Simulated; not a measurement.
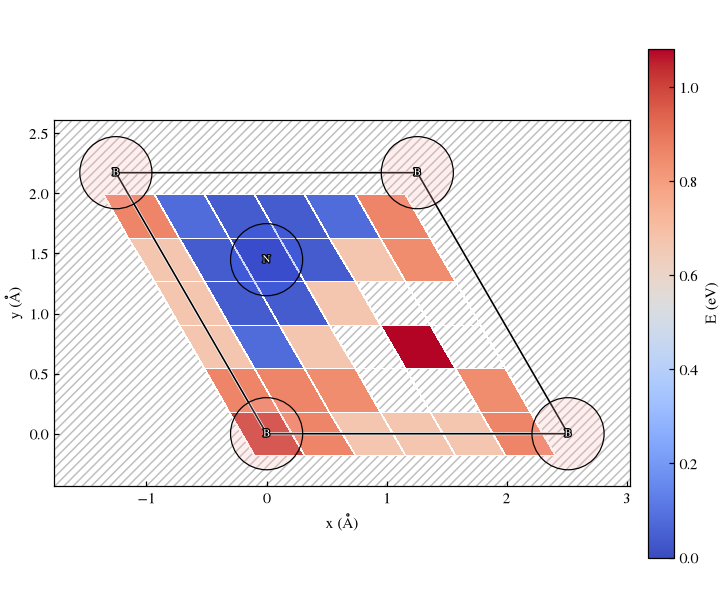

Energy landscape of O on a two-dimensional sheet of BN of the honeycomb type (8 atoms of substrate and one adsorbate in a 2 × 2 cell). O is moved over the surface cell; relaxed at each place: the height of the adsorbate's atoms; substrate rigid; the origin of the map has the adsorbate above B1. Places are given modulo a cell vector. The map is drawn in real space over the plane of the surface. The grid has 6 × 6 points; 9 points were computed and 21 follow by symmetry. At 6 points there is no value. Places are given in fractions of the 1 × 1 surface cell. Energies are in eV, from the lowest grid point. Energies and slopes of some neighbouring points disagree (a jump in structure or state, or too coarse a mesh). The magnetic moment jumps between some neighbouring points. These are results of DFT PBE+D3(BJ), scalar-relativistic, plane waves, PAW, not measurements. Settings: cutoff 420 eV, k-mesh 6×6×1, gaussian smearing 0.05 eV, spin-polarised.

The picture shows one coloured cell a grid point, labelled circles for the atoms of the top layer, the outline of one cell of the plane, hatched blanks where no value was computed. 

Q: Summarise what can be read from the map.

A: The lowest grid point is at the top site over a surface N atom, (2/6, 4/6) of the cell vectors. The highest grid point, a sixfold hollow (B–B–B–N–N–N), (4/6, 2/6) of the cell vectors, lies 1.08 eV above the lowest. At the lowest point the adsorbate has 1 N at 1.51 Å as nearest neighbours, at the highest 3 B at 2.70 Å and 3 N at 2.70 Å. Its relaxed height above the top atom is 1.51 Å at the lowest and 2.28 Å at the highest point.

Time for the 9 points that were run: 22 min on 1 thread of Intel(R) Xeon(R) Platinum 8259CL CPU @ 2.50GHz (Skylake/Cascade Lake), on a shared host.

PAW datasets: the set soft_1.
